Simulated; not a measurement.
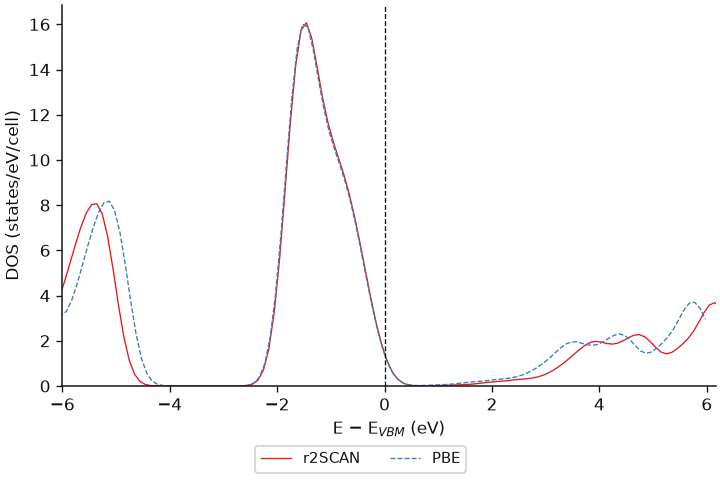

Total densities of states of CuCl (wurtzite type before straining), space group P6_3mc, 4 atoms in the cell, relaxed with r2SCAN, then under −2.5 % epitaxial xy strain (a = 3.669 Å, c = 6.451 Å (hexagonal axes)), by two methods on the same cell. The DOS curves are built from the levels of the k mesh with Gaussians 0.55 eV wide, which also blur the band edges; ripples of that width can come from the mesh. Each is counted from its own valence-band top.

> What changes from one method to the other?

r2SCAN gives a gap of 1.09 eV and PBE gives a gap of 0.71 eV.

Settings. r2SCAN: built-in PAW set, no spin polarisation, no spin-orbit coupling, 12×12×4 k mesh, 500 eV cutoff, fixed occupations. PBE: built-in PAW set, no spin polarisation, no spin-orbit coupling, 12×12×4 k mesh, 420 eV cutoff, Fermi-Dirac smearing of 0.02 eV.

Gaps are the smallest over all k points computed. LDA, GGA and most meta-GGA functionals understate gaps. The usual form of CuCl is zincblende. r2SCAN: the PAW data sets were made with another functional.

Wall time of the runs with 4 atoms in the input: PBE single point, 6.6 s; r2SCAN single point, 13 s. They ran on 4 threads of Intel Xeon at 2.5 GHz (Skylake/Cascade Lake). This isn't a like-for-like benchmark. The hosts were shared, and the program was a development build.
